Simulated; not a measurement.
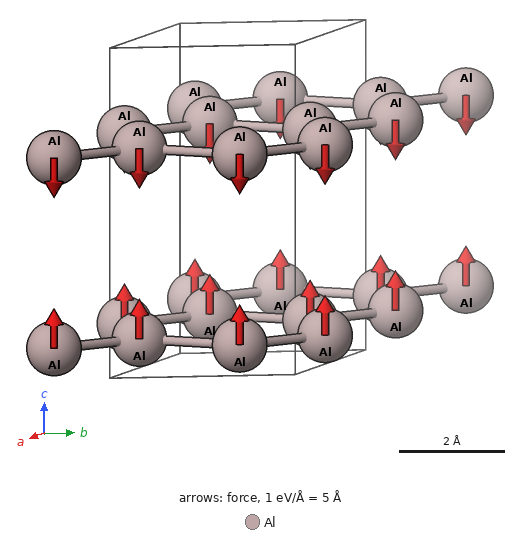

Starting geometry of crystalline Al (a generated structure, set up in P6/mmm) (coarse preliminary run) with the computed forces as red arrows. The picture is a ball-and-stick view of the cell of the calculation, repeated 3 × 2 × 1 with one cell outlined, seen slightly off an axis.

The calculation used DFT PBE, scalar-relativistic, plane waves, PAW. Settings: plane-wave cutoff 420 eV; k-point mesh 6 × 6 × 4; occupations gaussian; smearing width 0.1 eV; no spin polarisation; cell and atoms relaxed; force threshold 0.04 eV/Å; at most 70 steps.

Is this structure relaxed? If not, where do the atoms go?

It isn't relaxed: the largest force vector, on Al atoms, is 0.16 eV/Å. The atoms end up moving mostly along the starting forces (cosine between the two patterns 1.00). The largest moves relative to the cell, 0.21 Å, are those of Al atoms. The volume changes by +39.9 %, with a = b 3.577 → 4.549 Å (+27.2 %), c 6.364 → 5.505 Å (−13.5 %). Some distances before and after: Al–Al 3.674 → 2.753 Å, Al–Al 2.065 → 2.626 Å, Al–Al 2.689 → 2.753 Å. New near contacts form: Al–Al (3.67 → 2.75 Å). The space group stays P6/mmm (No. 191). The energy falls by 8.354 eV per cell of the calculation in 10 accepted moves (12 points after the start). Largest force component: 0.16 eV/Å at the start, under 0.0001 eV/Å at the end. The pressure goes from 60.30 to 0.00 GPa. The SCF was repeated twice at an unchanged geometry on a basis and grid sized afresh for the cell, which shifted the energy by 0.145 eV per cell of the calculation at most. The run took 12 s on 1 thread of Intel(R) Xeon(R) Platinum 8488C (Sapphire Rapids) (shared host), peak memory 0.47 GiB.
